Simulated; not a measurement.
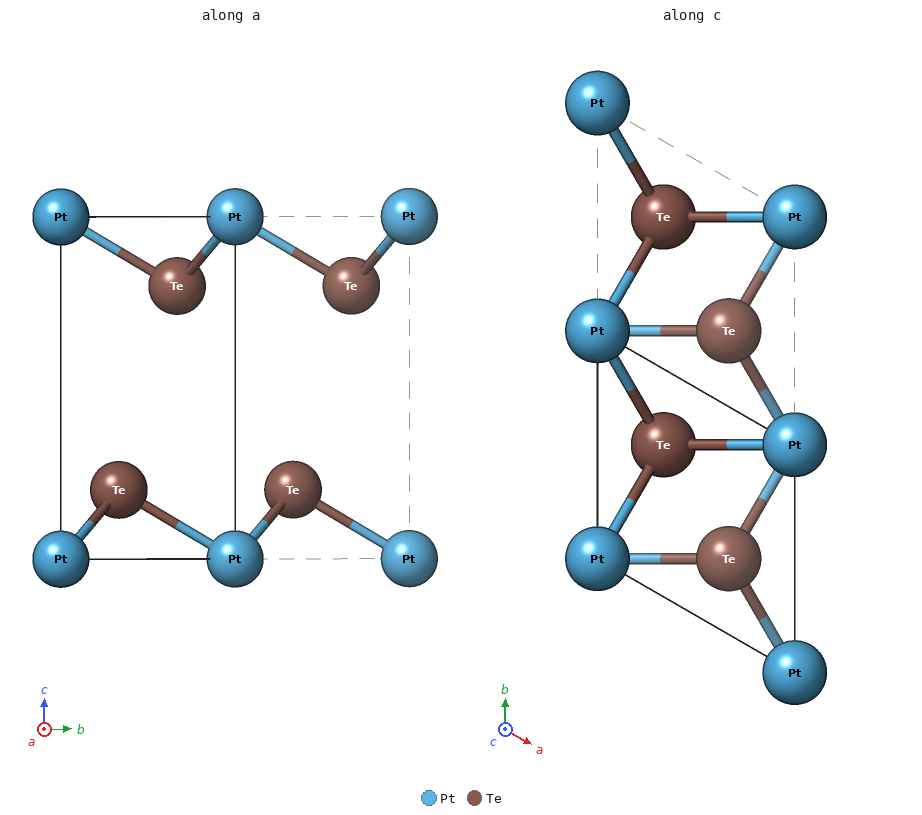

We look at a ball-and-stick model of the crystal along the a axis and along the c axis. The solid box is one unit cell, and 1×2×1 cells are shown.

Te2Pt, a = 4.03 Å, b = 4.03 Å, c = 6.86 Å, α = 90.00°, β = 89.85°, γ = 120.00°.

Calculation details: DFT PBE, scalar-relativistic, plane waves, PAW; plane-wave cutoff 420 eV, k-points about 0.18 Å⁻¹ apart, Gaussian smearing of 0.01 eV, no spin polarisation.

**What is the electronic character?**

A semiconductor at this level, with a gap of 0.30 eV on the k-mesh (the true edges may lie between mesh points, so the gap can be somewhat smaller).

The cell started as a random cell made by a generator, so it need not be a real form of the compound. It was relaxed at fixed volume with DFT PBE, scalar-relativistic, plane waves, PAW.

Timing: the PBE fixed-volume relaxation behind this (3 atoms in its input) took 68 s of wall time on one thread of Intel Xeon 6975P-C (Granite Rapids), with a peak memory of 0.7 GiB. The host was shared with other jobs. The program was a development build.
